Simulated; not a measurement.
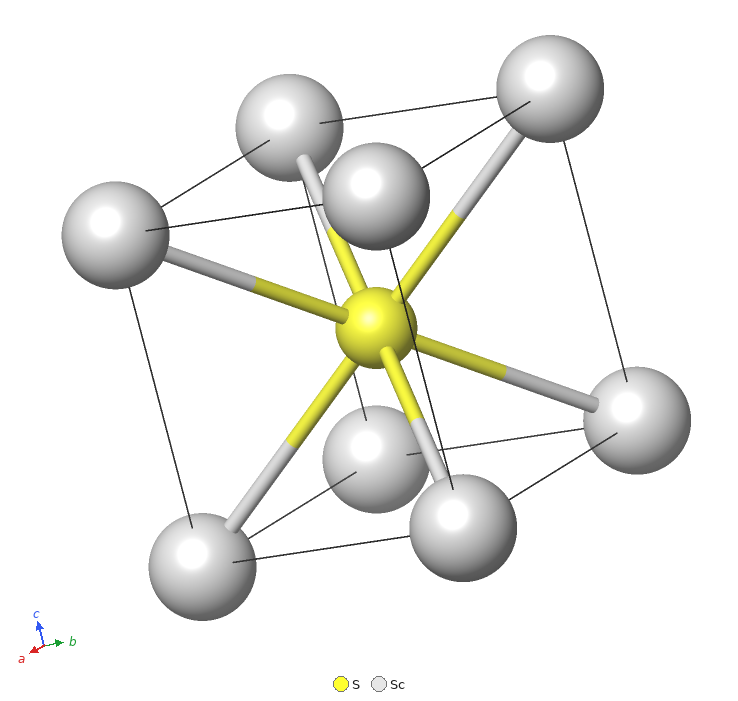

Shown here is a ball-and-stick view of the crystal, taken slightly off an axis. One simulation cell is framed, with atoms on its boundary repeated.

```xyz
2
Lattice="0.0000 2.6040 2.6040 2.6040 0.0000 2.6040 2.6040 2.6040 0.0000" Properties=species:S:1:pos:R:3 pbc="T T T"
S     2.6040    2.6040    2.6040
Sc    0.0000    0.0000    0.0000
```

Setup: DFT, PAW plane waves, PBE; a basis cut at 420 eV, an 11×11×11 mesh of k-points, Fermi-Dirac smearing of 0.1 eV, no spin polarisation.

### How are the electrons shared out in a Bader analysis?

Sc +1.55 e; S -1.55 e.

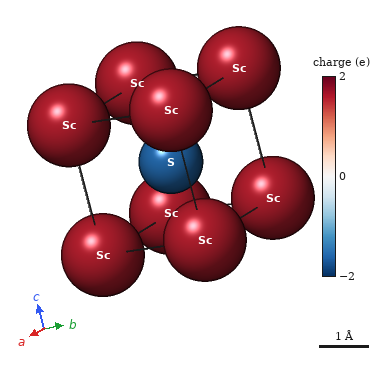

The atoms coloured by those charges.

Shown is a generated cell, made by putting these elements into a known structure type (the compound may or may not exist in this form), as it stood before any relaxation. It went into a calculation with the program.

Timing: the run behind this (2 atoms in its input, 3 SCF iterations) took 12 s of wall time on one thread (processor not recorded). The program was a development build.
